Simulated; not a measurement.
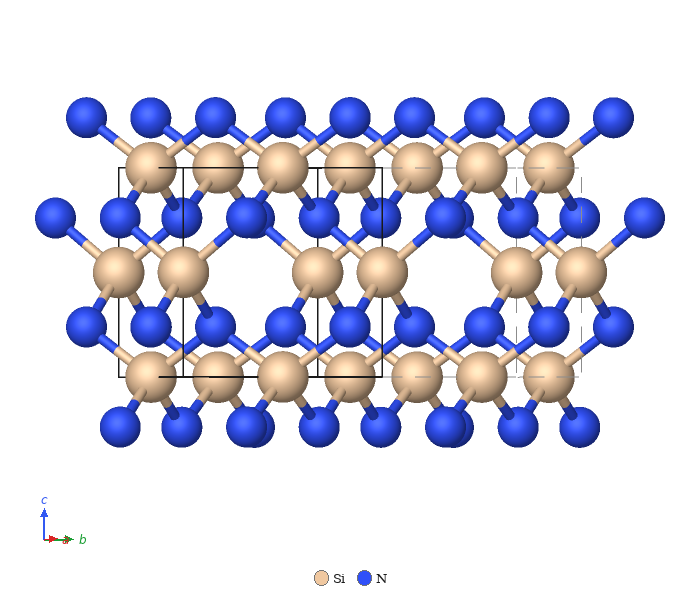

The compound is Si3N4 (space group P-43m, No. 215), taken as the geometry relaxed with DFT PBE, scalar-relativistic, plane waves, PAW; the starting structure was generated, so it need not be a known form of this composition.

Bonds are taken as N–Si below 2 Å. Atoms with one bond or none are removed and atoms with two bonds are replaced by edges, until no such atom is left.

What kind of net remains, and which atoms are its nodes?

Answer. A binodal (3,4)-connected, three-periodic net: N is a 3-connected node; Si is a 4-connected node, in the ratio 4:3.

Is the net interpenetrated?

Answer. It is a single net, without interpenetration.

Give the point symbol of each node (shortest cycle at each angle).

Answer. N: 6³; Si: 6²·8⁴.

Give the first five terms of the coordination sequence (nodes one, two, three … edges away).

Answer. N: 3, 9, 15, 33, 45; Si: 4, 8, 20, 30, 60.

The simplified net, drawn on the atoms' positions. Nodes are coloured by element. Short stubs are edges that leave the cut-out.

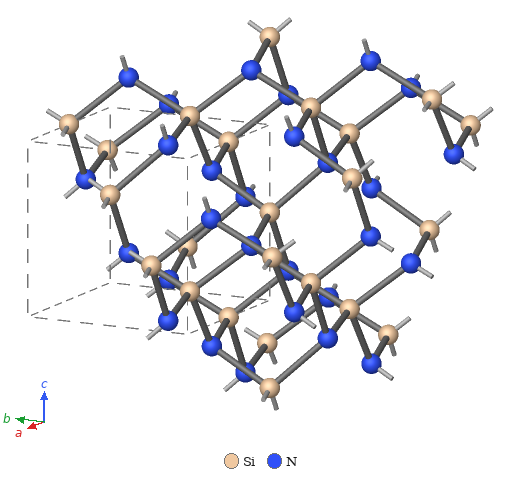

Cost: the PBE cell relaxation behind this (7 atoms in its input) took 6 s of wall time on one thread of Intel Xeon at 2.6 GHz (Ice Lake), with a peak memory of 0.37 GiB. Launch command: `dft run input.yaml --threads 1 --pin off --max-ram 2048MiB --backend cpu --events-out ev --progress --plain --runs-dir out`. The host was shared, so the time is rough. The program was a development build.
